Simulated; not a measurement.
Mg7O8 (cell with a defect)

```cif
data_structure
_symmetry_space_group_name_H-M 'P 1'
_symmetry_Int_Tables_number 1
_cell_length_a 6.0076
_cell_length_b 6.0076
_cell_length_c 6.0076
_cell_angle_alpha 60.000
_cell_angle_beta 60.000
_cell_angle_gamma 60.000
_cell_volume 153.32
loop_
_atom_site_label
_atom_site_type_symbol
_atom_site_fract_x
_atom_site_fract_y
_atom_site_fract_z
_atom_site_occupancy
Mg1 Mg 0.00000 0.00000 0.50000 1
Mg2 Mg 0.00000 0.50000 0.00000 1
Mg3 Mg 0.00000 0.50000 0.50000 1
Mg4 Mg 0.50000 0.00000 0.00000 1
Mg5 Mg 0.50000 0.00000 0.50000 1
Mg6 Mg 0.50000 0.50000 0.00000 1
Mg7 Mg 0.50000 0.50000 0.50000 1
O1 O 0.25000 0.25000 0.25000 1
O2 O 0.25000 0.25000 0.75000 1
O3 O 0.25000 0.75000 0.25000 1
O4 O 0.25000 0.75000 0.75000 1
O5 O 0.75000 0.25000 0.25000 1
O6 O 0.75000 0.25000 0.75000 1
O7 O 0.75000 0.75000 0.25000 1
O8 O 0.75000 0.75000 0.75000 1
```

Not relaxed (largest force 1.2 eV/Å); computed pressure about −6 GPa in this cell; spin-polarised.

These are results of DFT, PAW plane waves, r2SCAN, not measurements.

> What will maps of the valence pseudo-density, electron localisation function and spin density show?

Mg–O (2.12 Å): the density is about 0.32 e/Å³ at the midpoint; the ELF peaks at about 0.85 in the valence shell of O, 0.6 Å from its nucleus, and is about 0.35 at the midpoint.
The largest spin moments sit on O: +0.3 μB (×6) in one cell of 15 atoms: parallel moments (a ferromagnetic arrangement) in this solution. The cell of the calculation (15 atoms) carries 2.0 μB of net spin moment.
Bader's partition of the density gives Mg +1.74 and O −1.73 to −1.46 e.

> Metal or insulator at this level of theory?

It is gapless in this calculation (a metal or semimetal).

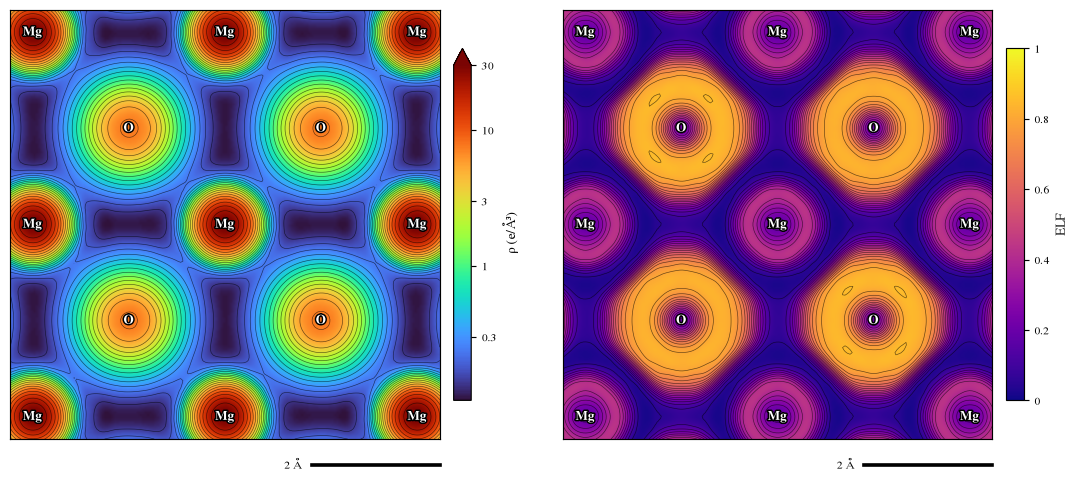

Computed valence pseudo-density and electron localisation function on the (110) plane of the calculation cell, in this order. 

Timing: the run behind this (15 atoms in its input) needed 53 s on 2 threads of Arm Neoverse V2. The command was `dft run input.yaml --threads 2 --pin off --max-ram 5120MiB --backend cpu --events-out ev --progress --plain --runs-dir out`. The host was shared with other jobs. The program was a development build.
